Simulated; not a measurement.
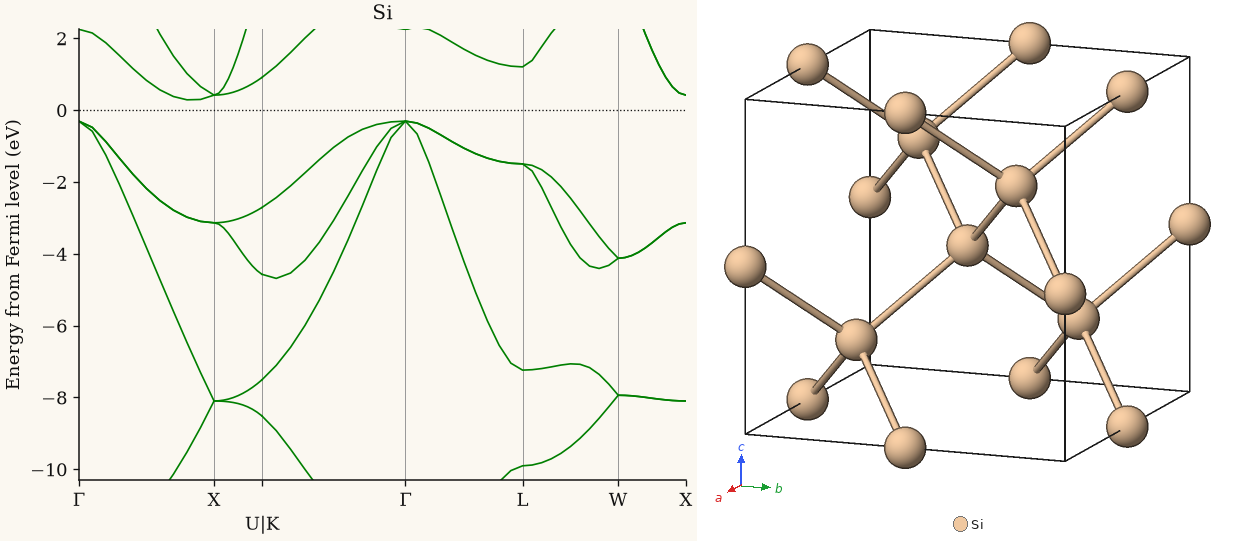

Band structure, beside the structure. Energies are counted from the Fermi level.

Structure: diamond-type Si, space group Fd-3m (No. 227), 2 atoms in the primitive cell, relaxed with r2SCAN; cubic a = 5.444 Å.

Method: PBE, built-in PAW set, no spin polarisation, no spin-orbit coupling, 8×8×8 k mesh, 420 eV cutoff.

Is there a gap? Give its size, its kind and where the band edges lie.

Answer. The bands leave a gap. The gap along this path is 0.59 eV and indirect, from the valence-band top at Γ to the conduction-band bottom between Γ and X; the smallest direct gap is 2.56 eV, at Γ.

What are the direct gaps at X and L?

Answer. The direct gaps are 3.55 eV at X and 2.70 eV at L.

LDA, GGA and most meta-GGA functionals understate gaps.

The PBE band structure behind this (2 atoms in its input) took 0.33 s (wall time) on 4 threads of AMD EPYC 9B14 (Zen 4), with a peak memory of 0.31 GiB. The host was shared, and the program was a development build.
